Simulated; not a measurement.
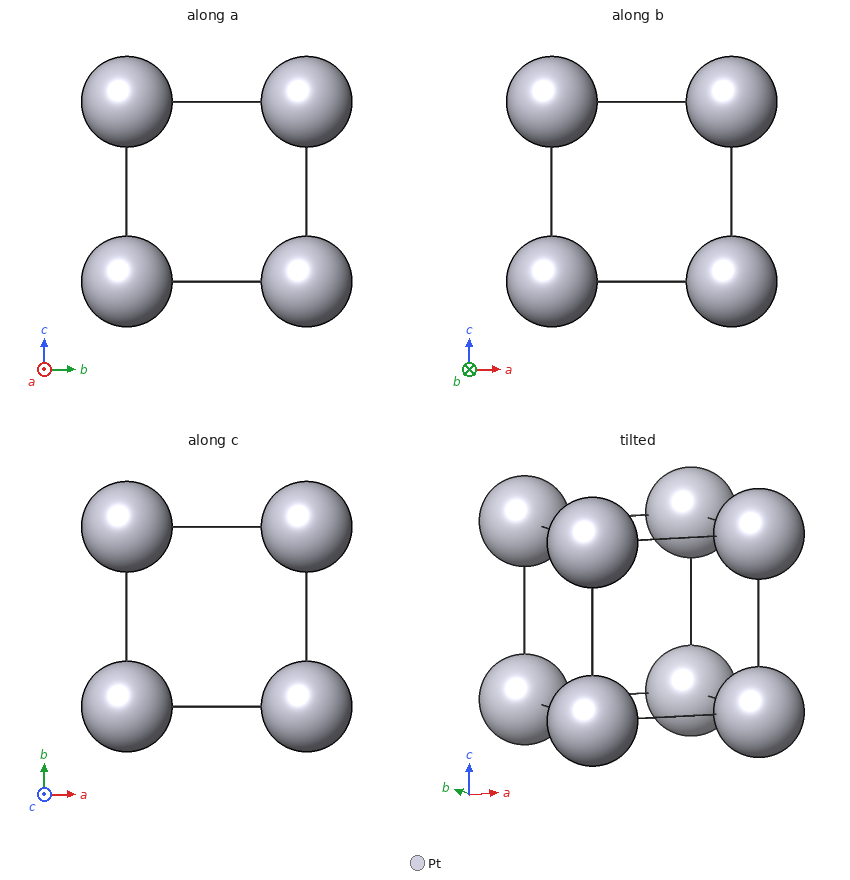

The crystal in a spheres-only representation, seen along the a axis, along the b axis, along the c axis and slightly off an axis. Lines trace the edges of the conventional unit cell.

Lattice parameters: a = 2.516 Å, b = 2.516 Å, c = 2.516 Å, α = 90.00°, β = 90.00°, γ = 90.00°. Put a along x and b in the xy plane.

Q: Set out the cell and atoms as a POSCAR file.

A:
```
Pt
1.0
     2.516    0.000    0.000
     0.000    2.516    0.000
     0.000    0.000    2.516
Pt
1
Direct
  0.0000 0.0000 0.0000
```

Its origin is a structure type filled with this element by a generator (whether the element takes this form wasn't checked). Earlier steps of the study may have refined or changed the cell and positions. It was run through an electronic-structure code as a DFT input.

At this level of theory the cell isn't at rest (compressed, at 33 GPa), so its distances can differ from those at equilibrium, the more so the softer the solid.

The PBE equation of state behind this needed 1.5 s on one thread of Intel Xeon Platinum 8259CL (Skylake/Cascade Lake). The host was shared, so the time is rough. The program was a development build.
